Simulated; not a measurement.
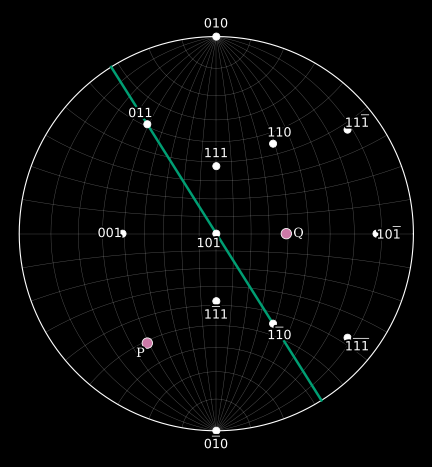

For TiSb, the geometry relaxed with DFT PBEsol, scalar-relativistic, plane waves, PAW; the starting structure was generated, so it need not be a known form of this composition: stereographic projection of plane normals (upper hemisphere) centred on (1 0 1). Symmetry computed with spglib at a tolerance of 0.002 Å; standard conventional cell.

a = 4.436 Å, b = 4.436 Å, c = 5.458 Å, α = 90.00°, β = 90.00°, γ = 90.00°.

Q: Index the poles marked P, Q.

A: P is (0 −1 1), 66.6° from the centre; Q is (1 0 0), 39.1° from the centre.

Q: Which zone does the coloured great circle trace?

A: The zone [1 1 −1]: its poles satisfy h + k − l = 0.

Q: What is the angle between the normals of (0 −1 1) and (0 1 0), and what are their d_hkl = 1/|g|?

A: 140.9°; d = 3.443 Å and 4.436 Å.

The PBEsol cell relaxation behind this (4 atoms in its input) took 7.8 s of wall time on 4 threads (processor not recorded). The program was a development build.
